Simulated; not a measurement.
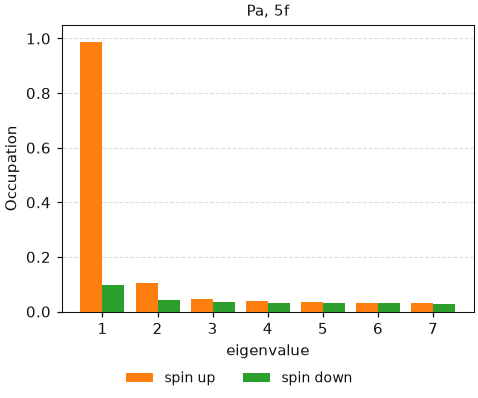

Eigenvalues of the local occupation matrix of the f shell (Löwdin-orthogonalised atomic projectors). System: PaO$_{2}$, space group Fm-3m, 3 atoms in the cell, fluorite type. Level of theory: DFT LDA+U, scalar-relativistic, plane waves, PAW, Ueff = 6 eV on Pa f, spin-polarised, 6×6×6 k mesh, 420 eV cutoff.

Counting eigenvalues over 0.6 as filled, Pa has 1 filled f state (f¹), 1 up and 0 down; the eigenvalues sum to 1.6. The small eigenvalues come from mixing with neighbours' orbitals.

The run may have settled in a state above the lowest, so this need not be the ground state. Start of the run: random orbitals: harmonics, high filling. Such runs often end in metastable states, so this need not be the lowest one. The occupations of the open shells lower the symmetry of the state. Spin-orbit coupling is left out, which matters for Pa.

The run behind this (3 atoms in its input) took 22 s of wall time on 2 threads of Arm Neoverse N1, with a peak memory of 0.4 GiB. The host was shared, and the program was a development build.
